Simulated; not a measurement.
## Band-structure calculation of KCaI₃ (part 2 of 2)

The same run, continued: KCaI₃ (R3c, 10 atoms in the cell); DFT, r2SCAN+rVV10, plane waves, PAW, no spin polarisation; cutoff 500 eV, 4×4×4 k-mesh, Fermi–Dirac smearing of 0.03 eV. The structure was built on a prototype by a generator; it need not be a known phase. The geometry comes from this level: r2scan-rvv10.

Geometry of the input (Å; fractional positions):
```
4.1943  2.4216  7.0287
-4.1943  2.4216  7.0287
0.0000  -4.8431  7.0287
K  0.7105  0.7105  0.7105
K  0.2105  0.2105  0.2105
Ca 0.9992  0.9992  0.9992
Ca 0.4992  0.4992  0.4992
I  0.7613  0.3528  0.1477
I  0.1477  0.7613  0.3528
I  0.3528  0.1477  0.7613
I  0.8528  0.2613  0.6477
I  0.2613  0.6477  0.8528
I  0.6477  0.8528  0.2613
```

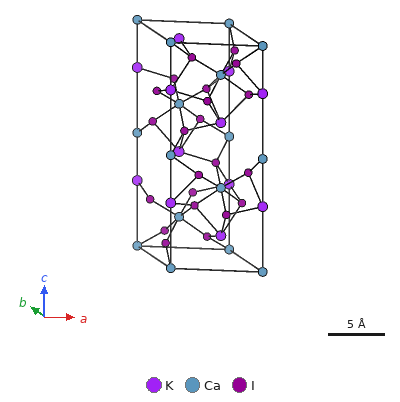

**Figure 1.** The structure as given in the input (ball-and-stick view of the cell 3 times as large as that of the calculation, set on its symmetry axes, seen slightly off an axis).

**Output, continued**
```
  k-point 12: bands = ["-41.2016", "-41.2016", "-41.2013", "-41.2013", "-41.2013", "-41.2013", "-41.1858", "-41.1858", "-41.1858", "-41.1858", "-41.1858", "-41.1858", "-41.1763", "-41.1763", "-41.1762", "-41.1762", "-41.1762", "-41.1762", "-41.1416", "-41.1416", "-41.1416", "-41.1416", "-41.1416", "-41.1416", "-41.1402", "-41.1402", "-41.1402", "-41.1402", "-41.1402", "-41.1402", "-38.5521", "-38.5521", "-26.9475", "-26.9475", "-18.6845", "-18.6845", "-18.6817", "-18.6817", "-18.6817", "-18.6817", "-9.7149", "-9.7149", "-9.7069", "-9.7069", "-9.7069", "-9.7069", "-8.4048", "-8.4048", "-8.1898", "-8.1898", "-8.1898", "-8.1898", "0.6808", "0.6808", "1.2726", "1.2726", "1.2726", "1.2726", "1.6376", "1.6376", "1.8523", "1.8523", "1.8523", "1.8523", "2.2832", "2.2832", "2.5428", "2.5428", "2.5428", "2.5428", "7.8856", "7.8856", "8.1449", "8.1449", "8.1449", "8.1449"]
```

**File rho_z.tsv**
```
# z_ang	rho[e/angstrom^3]
# format = dft-planar-average/11
# lattice	4.194276052	2.421566409	7.028679869
# lattice	-4.194276052	2.421566409	7.028679869
# lattice	0.000000000	-4.843132813	7.028679870
# sites	10
# site	19	0.000000000	0.000000003	14.980947066
# site	19	0.000000000	0.000000001	4.437927262
# site	20	0.000000000	0.000000005	21.069468546
# site	20	0.000000000	0.000000002	10.526448743
# site	53	1.713358836	1.982683110	8.868924056
# site	53	-2.573733357	0.492470726	8.868924056
# site	53	0.860374521	-2.475153829	8.868924057
# site	53	2.480917216	-0.438883297	12.383263991
# site	53	-1.620542695	-1.929095681	12.383263991
# site	53	-0.860374521	2.367978986	12.383263990
0.000000	2.043175e-1
0.118551	2.022836e-1
0.237103	1.974627e-1
0.355654	1.916398e-1
0.474206	1.900324e-1
0.592757	1.995861e-1
0.711309	2.243398e-1
0.829860	2.626893e-1
0.948412	3.086229e-1
1.066963	3.544569e-1
1.185515	3.927736e-1
1.304066	4.185079e-1
1.422618	4.316445e-1
1.541169	4.371687e-1
1.659721	4.412447e-1
1.778272	4.478575e-1
1.896824	4.577641e-1
2.015375	4.682756e-1
2.133926	4.746750e-1
2.252478	4.737258e-1
2.371029	4.657917e-1
2.489581	4.531482e-1
2.608132	4.373246e-1
2.726684	4.189694e-1
2.845235	3.990033e-1
2.963787	3.780551e-1
3.082338	3.547058e-1
3.200890	3.259484e-1
3.319441	2.909097e-1
3.437993	2.536260e-1
3.556544	2.212473e-1
3.675096	2.000121e-1
3.793647	1.920415e-1
3.912199	1.939965e-1
4.030750	1.994141e-1
4.149302	2.033685e-1
4.267853	2.043175e-1
4.386404	2.022836e-1
4.504956	1.974627e-1
4.623507	1.916398e-1
4.742059	1.900324e-1
4.860610	1.995861e-1
4.979162	2.243398e-1
5.097713	2.626893e-1
5.216265	3.086229e-1
5.334816	3.544569e-1
5.453368	3.927736e-1
5.571919	4.185079e-1
5.690471	4.316445e-1
5.809022	4.371687e-1
5.927574	4.412447e-1
6.046125	4.478575e-1
6.164677	4.577641e-1
6.283228	4.682756e-1
6.401779	4.746750e-1
6.520331	4.737258e-1
6.638882	4.657917e-1
6.757434	4.531482e-1
6.875985	4.373246e-1
6.994537	4.189694e-1
7.113088	3.990033e-1
7.231640	3.780551e-1
7.350191	3.547058e-1
7.468743	3.259484e-1
7.587294	2.909097e-1
7.705846	2.536260e-1
7.824397	2.212473e-1
7.942949	2.000121e-1
8.061500	1.920415e-1
8.180052	1.939965e-1
8.298603	1.994141e-1
8.417154	2.033685e-1
```

**File v_z.tsv**
```
# z_ang	v_es[eV]	v_tot[eV]
# format = dft-planar-average/11
# xc	r2scan
# density_cutoff_ev	2500
# datasets	K=:simpson_from_first_knot:soft:shift=0	Ca=:simpson_from_first_knot:soft:shift=0	I=:simpson_from_first_knot:soft:shift=0
# lattice	4.194276052	2.421566409	7.028679869
# lattice	-4.194276052	2.421566409	7.028679869
# lattice	0.000000000	-4.843132813	7.028679870
# sites	10
# site	19	0.000000000	0.000000003	14.980947066
# site	19	0.000000000	0.000000001	4.437927262
# site	20	0.000000000	0.000000005	21.069468546
# site	20	0.000000000	0.000000002	10.526448743
# site	53	1.713358836	1.982683110	8.868924056
# site	53	-2.573733357	0.492470726	8.868924056
# site	53	0.860374521	-2.475153829	8.868924057
# site	53	2.480917216	-0.438883297	12.383263991
# site	53	-1.620542695	-1.929095681	12.383263991
# site	53	-0.860374521	2.367978986	12.383263990
0.000000	4.782034e0	-2.365258e0
0.118551	4.760523e0	-2.388327e0
0.237103	4.735945e0	-2.414137e0
0.355654	4.734658e0	-2.451544e0
0.474206	4.772234e0	-2.497810e0
0.592757	4.836784e0	-2.526835e0
0.711309	4.893498e0	-2.574100e0
0.829860	4.897484e0	-2.691981e0
0.948412	4.812623e0	-2.927541e0
1.066963	4.630399e0	-3.293890e0
1.185515	4.370832e0	-3.764117e0
1.304066	4.070721e0	-4.318864e0
1.422618	3.771880e0	-4.887060e0
1.541169	3.505451e0	-5.381548e0
1.659721	3.285154e0	-5.771657e0
1.778272	3.121322e0	-6.047304e0
1.896824	3.031034e0	-6.203567e0
2.015375	3.033903e0	-6.213329e0
2.133926	3.140742e0	-6.067772e0
2.252478	3.346154e0	-5.790201e0
2.371029	3.627080e0	-5.384305e0
2.489581	3.946911e0	-4.893030e0
2.608132	4.264692e0	-4.381905e0
2.726684	4.548193e0	-3.881105e0
2.845235	4.781917e0	-3.405059e0
2.963787	4.962641e0	-2.961166e0
3.082338	5.088764e0	-2.593809e0
3.200890	5.162868e0	-2.344360e0
3.319441	5.188820e0	-2.211150e0
3.437993	5.165897e0	-2.184026e0
3.556544	5.096450e0	-2.222693e0
3.675096	4.995630e0	-2.294584e0
3.793647	4.894043e0	-2.374820e0
3.912199	4.822859e0	-2.415026e0
4.030750	4.792970e0	-2.406393e0
4.149302	4.788397e0	-2.375952e0
4.267853	4.782034e0	-2.365258e0
4.386404	4.760523e0	-2.388327e0
4.504956	4.735945e0	-2.414137e0
4.623507	4.734658e0	-2.451544e0
4.742059	4.772234e0	-2.497810e0
4.860610	4.836784e0	-2.526835e0
4.979162	4.893498e0	-2.574100e0
5.097713	4.897484e0	-2.691981e0
5.216265	4.812623e0	-2.927541e0
5.334816	4.630399e0	-3.293890e0
5.453368	4.370832e0	-3.764117e0
5.571919	4.070721e0	-4.318864e0
5.690471	3.771880e0	-4.887060e0
5.809022	3.505451e0	-5.381548e0
5.927574	3.285154e0	-5.771657e0
6.046125	3.121322e0	-6.047304e0
6.164677	3.031034e0	-6.203567e0
6.283228	3.033903e0	-6.213329e0
6.401779	3.140742e0	-6.067772e0
6.520331	3.346154e0	-5.790201e0
6.638882	3.627080e0	-5.384305e0
6.757434	3.946911e0	-4.893030e0
6.875985	4.264692e0	-4.381905e0
6.994537	4.548193e0	-3.881105e0
7.113088	4.781917e0	-3.405059e0
7.231640	4.962641e0	-2.961166e0
7.350191	5.088764e0	-2.593809e0
7.468743	5.162868e0	-2.344360e0
7.587294	5.188820e0	-2.211150e0
7.705846	5.165897e0	-2.184026e0
7.824397	5.096450e0	-2.222693e0
7.942949	4.995630e0	-2.294584e0
8.061500	4.894043e0	-2.374820e0
8.180052	4.822859e0	-2.415026e0
8.298603	4.792970e0	-2.406393e0
8.417154	4.788397e0	-2.375952e0
```

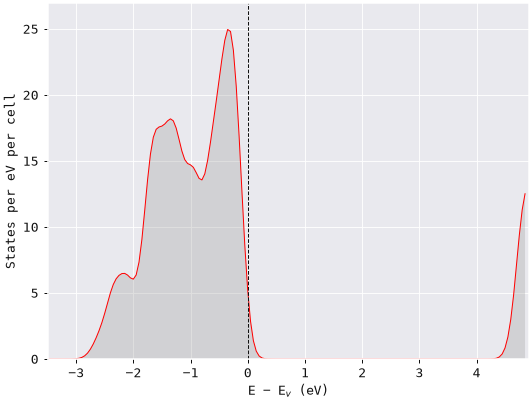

**Figure 2.** Density of states (the curve is built from the levels of the k mesh with Gaussians 0.3 eV wide, which also blur the band edges), with energies from the valence-band top. There is a gap of 4.59 eV on the k-point mesh. Small ripples come from the finite k-point mesh.

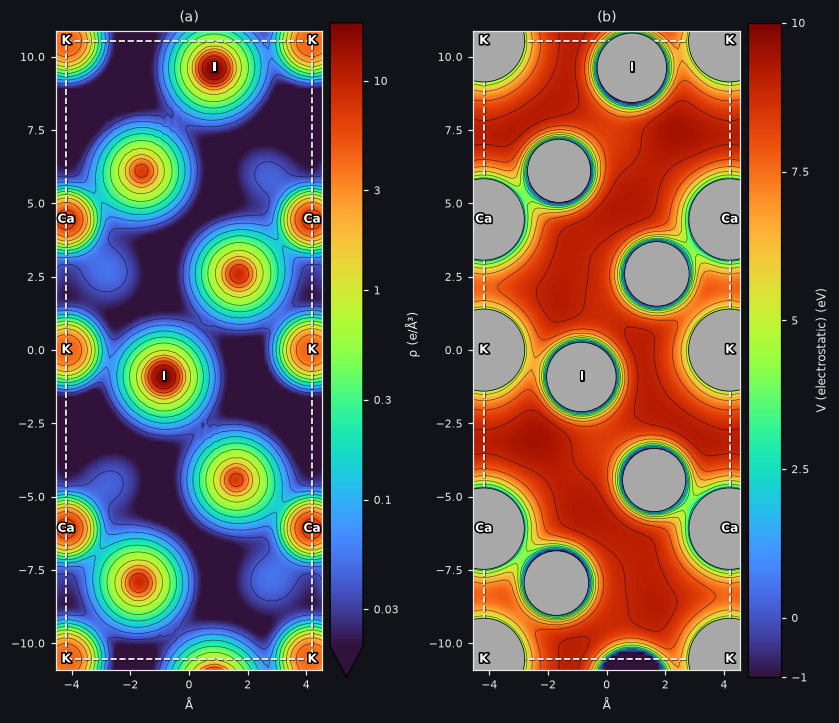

**Figure 3.** (a) valence electron density; (b) electrostatic potential (local pseudopotential plus Hartree) felt by an electron on the (100) plane of the conventional cell. Grey discs, where drawn, cover atomic cores. Atoms in the plane: K, Ca and I. K–I (3.46 Å): the density is about 0.1 e/Å³ at the midpoint, with its minimum of 0.07 e/Å³ about 1.5 Å from K. Away from the nuclei the density in this plane falls to 0.003 e/Å³ at its lowest. Outside the cores the potential energy rises away from the atoms and is highest about 2.4 Å from the nearest atoms; outside the discs it spans about 10 eV, and its zero is arbitrary. In a PAW calculation such maps are meaningful between the atoms, not at the nuclei.

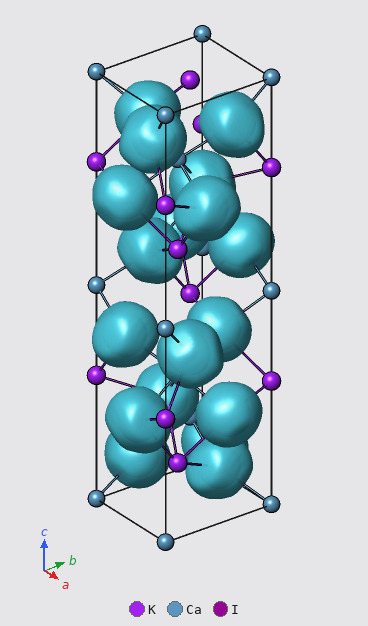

**Figure 4.** Isosurface of the ELF at 0.7 (cyan), seen slightly off an axis. Core shells and regions of very low density are left out. Sticks mark near contacts. The outline is the cell set on symmetry axes. Values along some short contacts: Ca–I (3.10 Å): the ELF is about 0.55 at the midpoint, as expected for two separate closed shells.

**Summary**

```csv
quantity,value
outcome,converged
space group (tolerance 0.01 Å),R3c (161)
electrons treated,140
free energy,−51898.5012 eV
Fermi energy,5.133 eV
gap on the k-point mesh,4.59 eV
pressure,−0.01 GPa
largest force (length of the vector),0.005 eV/Å
wall time,63 s (CPU time 4 min)
peak memory,2.5 GiB
```

**Notes**

Spin-orbit coupling is left out, which matters for I.

Hardware: 4 threads of Arm Neoverse V1. The host was shared with other jobs. The program was a development build.
